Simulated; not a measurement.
Input

```
crystal:
  lattice:
    - [3.0137309686, 0.0, 0.0]
    - [-1.5068654843, 2.609967579, 0.0]
    - [0.0, 0.0, 4.606908018]
  atoms:
    - { symbol: Mg, position: [0.0, 0.0, 0.0] }
    - { symbol: H, position: [0.6666666667, 0.3333333333, 0.7982205417] }
    - { symbol: H, position: [0.3333333333, 0.6666666667, 0.2017794583] }
basis:
  ecutwfc: 420
kpoints:
  mp_grid: { grid: [12, 12, 6] }
hamiltonian:
  xc: pbe
scf:
  occupations: { method: gaussian, width: 0.02 }
output:
  forces: true
  stress: true
  eigenvalues: true
  write_density: true
  write_potential: true
  elf: true
  volumetric_format: npy
relax:
  adjacent_minimum: "off"
  f_tol: 0.01
  max_steps: 80
  cell: { stress_tol: 0.05 }
```

Launched as:

```sh
dft run input.yaml --threads 1 --pin off --max-ram 2560MiB --backend cpu --events-out ev --progress --plain --runs-dir out
```

Below, planes, directions and counts refer to the conventional cell (a = 3.02 Å, b = 3.02 Å, c = 5.23 Å, α = 90.00°, β = 90.00°, γ = 120.00°).

The fields are those of the relaxed geometry.

Space group P-3m1; a cell that goes back to a database of computed crystals (as listed there, or changed since), not necessarily the ambient phase; a generated structure, not necessarily the stable one.

All numbers below come from DFT PBE, scalar-relativistic, plane waves, PAW.

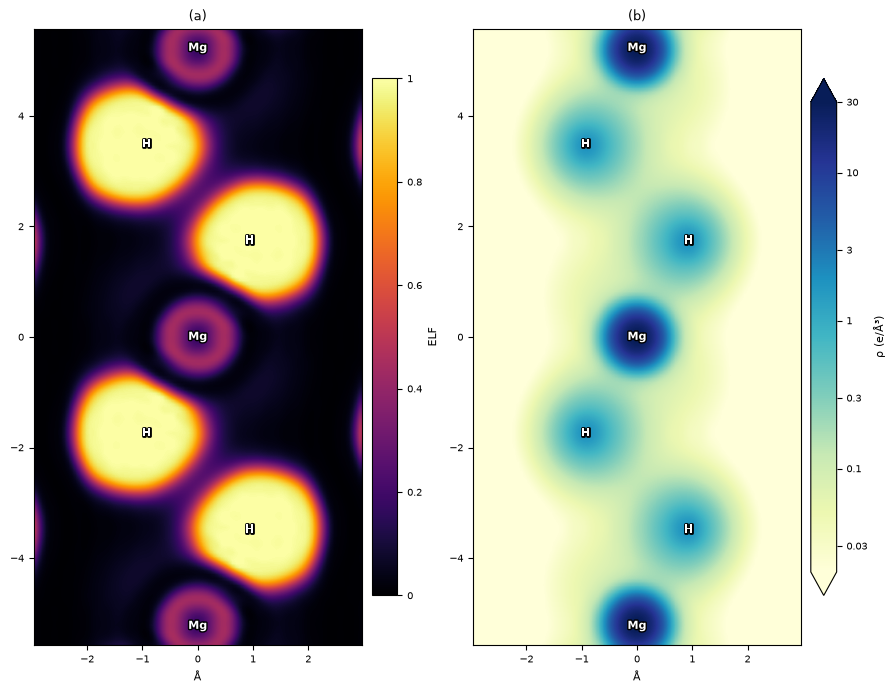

MgH₂. (a) electron localisation function; (b) valence pseudo-density on the (110) plane of the conventional cell.

The density is the valence pseudo-density of a PAW calculation; it isn't the true density close to the nuclei.

Question: What do the fields say about this system?

Answer:
- The plane passes through Mg and H nuclei.
- Mg–H (1.98 Å): ρ at the midpoint is about 0.2 e/Å³; the ELF climbs to about 1 towards the hydrogen; a hydride-like H with a filled shell, bound largely ionically.
- Between the atoms the lowest density in this plane is 0.004 e/Å³.

Question: Does the calculation give a band gap?

Answer: It is gapped, with a Kohn–Sham gap of 4.6 eV on the k-point mesh, an upper bound to the gap of this method.

Cost: the PBE cell relaxation behind this (3 atoms in its input) took 26 s (wall time) on one thread of Arm Neoverse V1, with a peak memory of 0.33 GiB. The host was shared, so the time is rough. The program was a development build.
